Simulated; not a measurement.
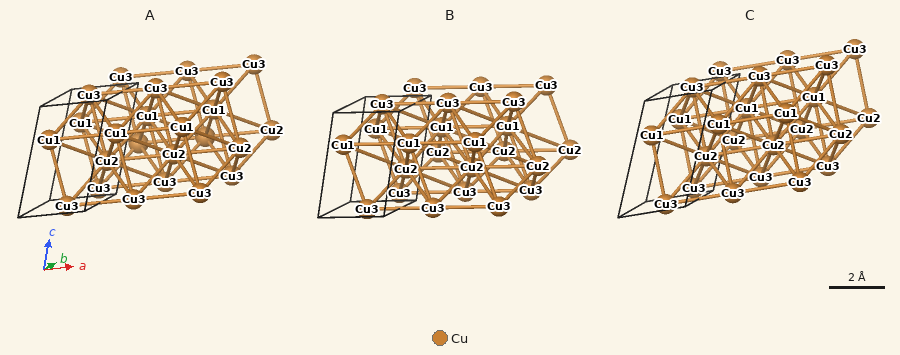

3 geometries from one relaxation of solid Cu (a generated structure, set up in P-1) (coarse preliminary run), in shuffled order. Style: ball-and-stick. Shown: the cell of the calculation, repeated 3 × 2 × 1 with one cell outlined, slightly off an axis.

These are results of DFT PBE, scalar-relativistic, plane waves, PAW, not measurements. Set-up: plane-wave cutoff 420 eV; k-point mesh 6 × 6 × 6; occupations gaussian; smearing width 0.1 eV; no spin polarisation; cell and atoms relaxed; force threshold 0.04 eV/Å; at most 70 steps.

### Put them in the order of the run, from the start to the converged end.

B, A, C. They are steps 0, 3, 15, at +57.4 meV per atom, +26.3 meV per atom relative to the last. The largest moves relative to the cell, 0.042 Å, are those of Cu1 and Cu2. Cu2 goes roughly along −a. The drawn cell changes as follows: a 2.509 → 2.619 Å (+4.4 %), b 3.935 → 3.555 Å (−9.7 %), c 4.043 → 4.449 Å (+10.1 %), α 62.8° → 66.5°, β 86.2° → 72.9°, γ 88.7° → 90.0°; the volume changes by +1.6 %. Some distances before and after: Cu1–Cu2 2.901 → 2.557 Å, Cu1–Cu3 2.836 → 2.556 Å, Cu1–Cu2 (another image) 2.813 → 2.557 Å, Cu1–Cu3 (another image) 2.715 → 2.557 Å. The space group (tolerance 0.01 Å) goes from P-1 (No. 2) to Immm (No. 71). The energy falls by 57.4 meV per atom in 10 accepted moves (15 points after the start). The largest force component goes from 0.095 to 0.00035 eV/Å. The pressure goes from 2.80 to −0.03 GPa. The line search rejected the trial steps at points 5, 11, 13 of the run, counted from 0. The SCF was repeated twice at an unchanged geometry on a basis and grid sized afresh for the cell, which shifted the energy by 5.7 meV per atom at most.

Limits of the set-up: the k-point mesh may be coarse for a cell with partly filled bands.

Run time: the PBE cell relaxation behind this (3 atoms in its input) took 98 s of wall time on one thread of Arm Neoverse V2, with a peak memory of 0.39 GiB. Launch command: `dft run input.yaml --threads 1 --pin off --max-ram 2560MiB --backend cpu --events-out ev --progress --plain --runs-dir out`. The host was shared, and the program was a development build.
